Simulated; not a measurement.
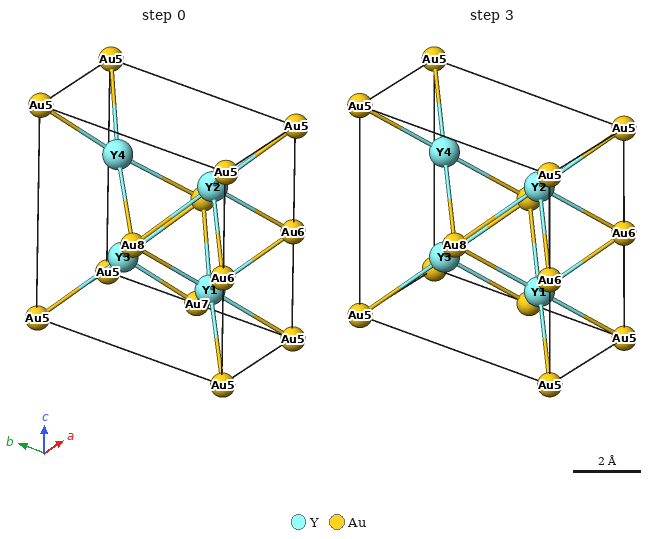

The structure of a crystal of YAu (a generated structure, set up in P1) (coarse preliminary run) before (left) and after (right) a relaxation, at one scale.

A ball-and-stick model of the cell of the calculation, seen from a free direction.

Level of theory: DFT PBE, scalar-relativistic, plane waves, PAW. Settings: plane-wave cutoff 420 eV; k-point mesh 6 × 4 × 4; occupations gaussian; smearing width 0.2 eV; no spin polarisation; cell and atoms relaxed; force threshold 0.025 eV/Å; at most 60 steps.

What changed between the two?

The run was cut off at its time limit before it had confirmed the relaxation, so the last structure need not be the relaxed one. The energy falls by 65.9 meV per atom in 3 geometry steps. Largest force component: 1.2 eV/Å at the start, 0.0013 eV/Å at the end. Pressure: 5.72 GPa at the start and 0.00 GPa at the end. The atom that moves furthest relative to the cell is Y3 (0.18 Å roughly along −a). Largest moves by element: Y 0.18 Å, Au 0.16 Å. The volume changes by +4.9 %, with a 3.509 → 3.662 Å (+4.4 %), b 7.037 → 7.150 Å (+1.6 %), c 7.235 → 7.150 Å (−1.2 %), α 91.1° → 90.0°, β 88.7° → 90.0°, γ 88.7° → 90.0°. Near-neighbour distances that change, for instance: Y3–Au7 2.753 → 3.120 Å, Y1–Au7 2.830 → 3.122 Å, Y4–Au5 2.900 → 3.120 Å, Y1–Y3 3.359 → 3.574 Å. The space group (tolerance 0.01 Å) goes from P1 (No. 1) to P4/mmm (No. 123).

The PBE cell relaxation behind this (8 atoms in its input) was stopped at its time limit after 5.5 min of wall time on one thread of Arm Neoverse V2, with a peak memory of 0.78 GiB. The command was `dft run input.yaml --threads 1 --pin off --max-ram 2048MiB --backend cpu --events-out ev --progress --plain --runs-dir out`. The host was shared, so the time is rough. The program was a development build.
